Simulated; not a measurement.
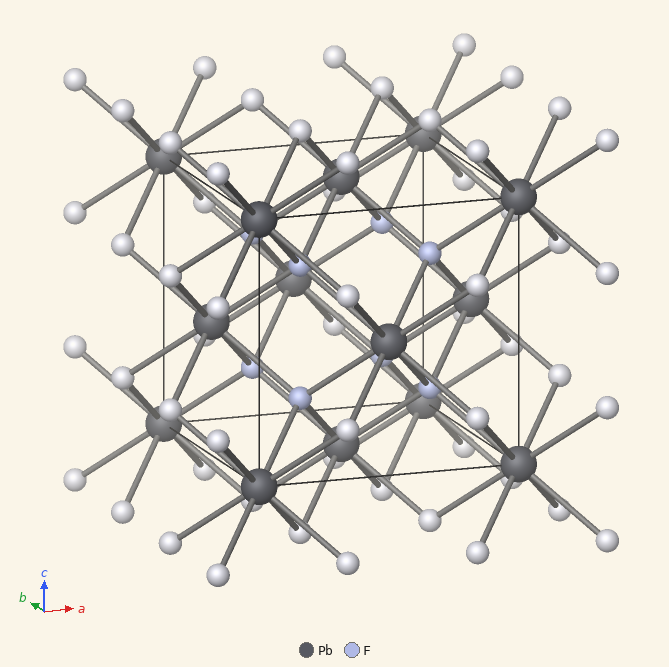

Ball-and-stick drawing of the structure, looking slightly off an axis. The drawn cell (a repeat of the simulation cell) is drawn as a box. The bonded neighbours beyond the faces are included, in fainter colours.

PbF2, a = 5.921 Å, b = 5.921 Å, c = 5.921 Å, α = 90.00°, β = 90.00°, γ = 90.57°. Strictly the space group is Immm (No. 71, within 0.01 Å). It is a distorted form of a face-centred cubic structure, space group Fm-3m (No. 225) within 0.25 Å: fluorite (CaF₂ type). It derives from a structure type filled with these elements by a generator (whether the compound takes this form wasn't checked). The cell was then strained or its atoms displaced on purpose. An electronic-structure calculation with the program was run on it.

This one geometry was computed with an electronic-structure code (DFT, plane waves, PAW) at three levels of theory: HSE06, PBE and r2SCAN. It was relaxed with r2SCAN and then strained.

**Which level gives the highest pressure at this volume, and what does that say about its equilibrium volume?**

Highest: PBE (2.9 GPa), which points to the largest equilibrium volume. Lowest, with the smallest volume: r2SCAN (0.0 GPa). Levels within 0.5 GPa of each other can't be told apart.

**How does the band gap change with the level of theory?**

PBE: a gap of 4.42 eV, indirect; r2SCAN: a gap of 4.93 eV, indirect; HSE06: a gap of 5.73 eV, indirect.

**Collect the results in a table.**

| level | cutoff (eV) | k-mesh of the run's cell | gap (eV) | pressure (GPa) |
| --- | --- | --- | --- | --- |
| HSE06 | 420 | 6×6×6 | 5.73 | 1.2 |
| PBE | 420 | 8×8×8 | 4.42 | 2.9 |
| r2SCAN | 500 | 8×8×8 | 4.93 | 0.0 |

Gaps are taken on the k-mesh, the band path or extra points of each run.

Wall-clock times with 3 atoms in the input: PBE single point, 2.5 s; r2SCAN single point, 7 s; HSE06 single point, 91 s. They ran on 4 threads of Arm Neoverse N1. Launch command: `dft run input.yaml --threads 4 --pin off --max-ram 4608MiB --backend cpu --events-out ev --progress --plain --runs-dir out`. Each time covers all that its run computed. The hosts were shared, so the times are rough. The program was a development build.
